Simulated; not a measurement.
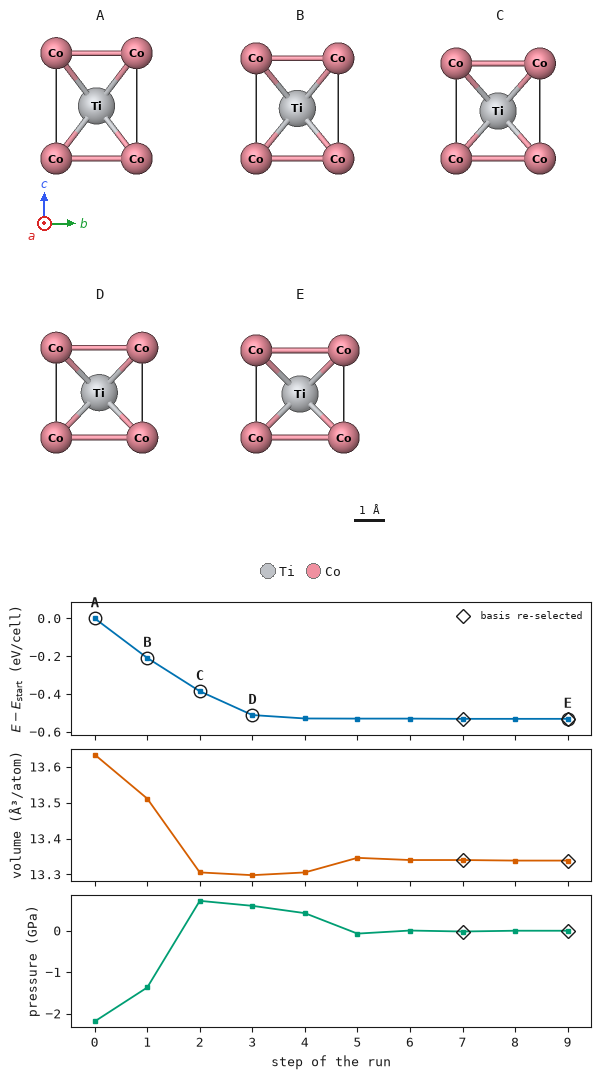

Frames of a relaxation of a crystal of TiCo (built on the CuAu (L1 type), marked on the history of the run. A ball-and-stick model of the cell of the calculation, seen along the a axis.

Case: CuAu (L1_0) type (P4/mmm, No. 123).

Theory: DFT r2SCAN, scalar-relativistic, plane waves, PAW.

Input file:
```yaml
crystal:
  lattice:
    - [2.7503080043, 0.0, 0.0]
    - [0.0, 2.7503080043, 0.0]
    - [0.0, 0.0, 3.6048679913]
  atoms:
    - { symbol: Ti, position: [0.5, 0.5, 0.5], spin: -0.53 }
    - { symbol: Co, position: [0.0, 0.0, 0.0], spin: 1.57 }
basis:
  ecutwfc: 500
kpoints:
  mp_grid: { grid: [20, 20, 16] }
hamiltonian:
  xc: r2scan
scf:
  occupations: { method: gaussian, width: 0.1 }
output:
  forces: true
  stress: true
  eigenvalues: true
  populations: true
magnetization:
  spin_polarized: true
relax:
  adjacent_minimum: "off"
  f_tol: 0.01
  max_steps: 80
  cell: { stress_tol: 0.05 }
```

Run as
```bash
dft run input.yaml --threads 1 --pin off --max-ram 3072MiB --backend cpu --events-out ev --progress --plain --runs-dir out
```

Q: Describe the path.

A: The atoms keep their places relative to the cell (all moves are under 0.005 Å). The volume changes by −2.2 %, with a = b 2.750 → 2.990 Å (+8.7 %), c 3.605 → 2.984 Å (−17.2 %). Some distances before and after: Ti1–Ti1 3.605 → 2.984 Å, Ti1–Ti1 (another image) 2.750 → 2.990 Å, Co2–Co2 2.750 → 2.990 Å, Ti1–Co2 2.652 → 2.588 Å. The space group (tolerance 0.01 Å) goes from P4/mmm (No. 123) to Pm-3m (No. 221). The energy falls by 0.531 eV per cell of the calculation in 7 accepted moves (9 points after the start). All forces vanish by symmetry, so only the cell relaxes. Pressure: −2.19 GPa at the start and 0.00 GPa at the end. The SCF was repeated twice at an unchanged geometry on a basis and grid sized afresh for the cell, which shifted the energy by 1.2 meV per cell of the calculation at most. Energy changes below include the shifts from bases selected anew. From step 0 to 1: volume −0.9 %, energy −0.209 eV per cell of the calculation. From step 1 to 2: volume −1.5 %, energy −0.176 eV per cell of the calculation. From step 2 to 3: energy −0.126 eV per cell of the calculation. From step 3 to 9: volume +0.3 %, energy −20.0 meV per cell of the calculation.

| step | E − E(0), meV/atom | pressure, GPa | volume, Å³/atom | note |
| --- | --- | --- | --- | --- |
| 0 | 0.00 | -2.19 | 13.634 |  |
| 1 | -104.56 | -1.37 | 13.511 |  |
| 2 | -192.60 | 0.72 | 13.306 |  |
| 3 | -255.58 | 0.60 | 13.298 |  |
| 4 | -264.62 | 0.42 | 13.305 |  |
| 5 | -264.97 | -0.07 | 13.346 |  |
| 6 | -264.99 | 0.00 | 13.340 |  |
| 7 | -265.60 | -0.02 | 13.340 | same geometry, new basis |
| 8 | -265.60 | 0.00 | 13.339 |  |
| 9 | -265.60 | 0.00 | 13.339 | same geometry, new basis |

Time and hardware: a run of the r2SCAN cell relaxation behind this (2 atoms in its input) took 19 min of wall time on one thread of Arm Neoverse V2, with a peak memory of 0.97 GiB. The host was shared with other jobs. The program was a development build.
